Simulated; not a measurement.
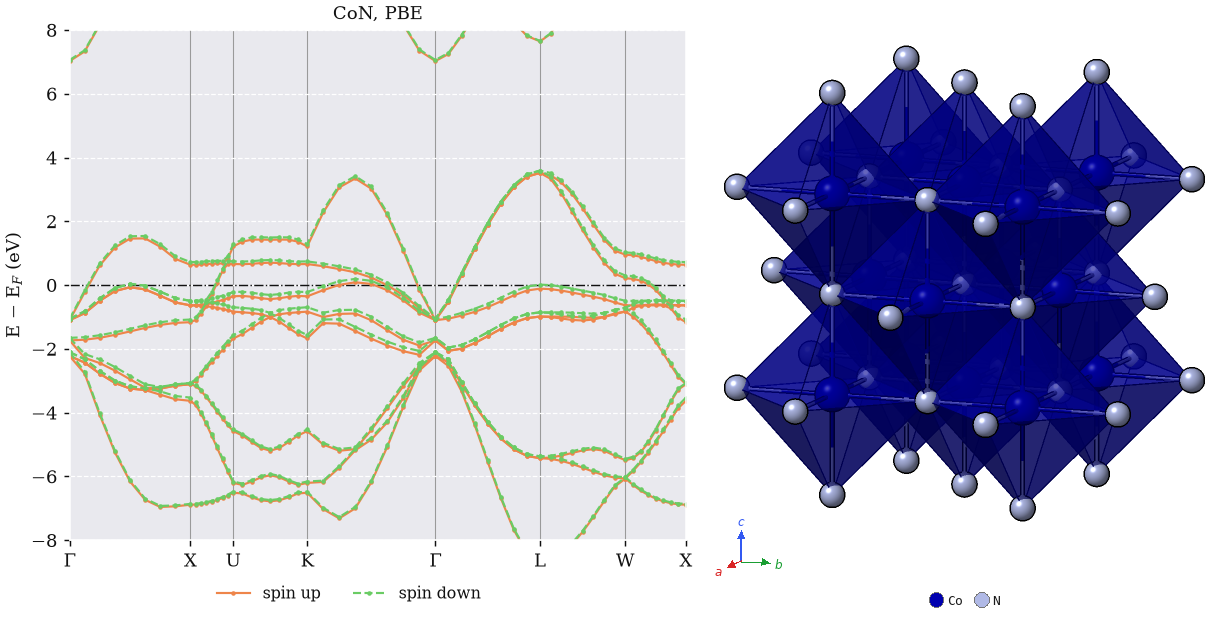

Band structure, beside the structure. Energies are counted from the Fermi level. The path runs straight from each named point to the next.

System: CoN, space group Fm-3m (No. 225), 2 atoms in the cell.

```cif
data_structure
_symmetry_space_group_name_H-M 'Fm-3m'
_symmetry_Int_Tables_number 225
_cell_length_a 4.0013
_cell_length_b 4.0013
_cell_length_c 4.0013
_cell_angle_alpha 90.000
_cell_angle_beta 90.000
_cell_angle_gamma 90.000
_cell_volume 64.06
loop_
_atom_site_label
_atom_site_type_symbol
_atom_site_symmetry_multiplicity
_atom_site_Wyckoff_symbol
_atom_site_fract_x
_atom_site_fract_y
_atom_site_fract_z
_atom_site_occupancy
Co1 Co 4 a 0.00000 0.00000 0.00000 1
N1 N 4 b 0.50000 0.00000 0.00000 1
```

Level of theory: DFT, PBE, PAW with the program's default frozen-core files, scalar-relativistic, spin-polarised, 14×14×14 k mesh, 420 eV cutoff.

**Is there a gap at the Fermi level?**

A metal: bands cross the Fermi level along this path.

**Which levels at Γ lie nearest to the Fermi level?**

At Γ the nearest levels lie 1.06 eV below and 7.02 eV above the Fermi level.

Some starting moments didn't survive the run.

Time and hardware: the run behind this (2 atoms in its input) took 30 s of wall time on one thread (processor not recorded). The program was a development build.
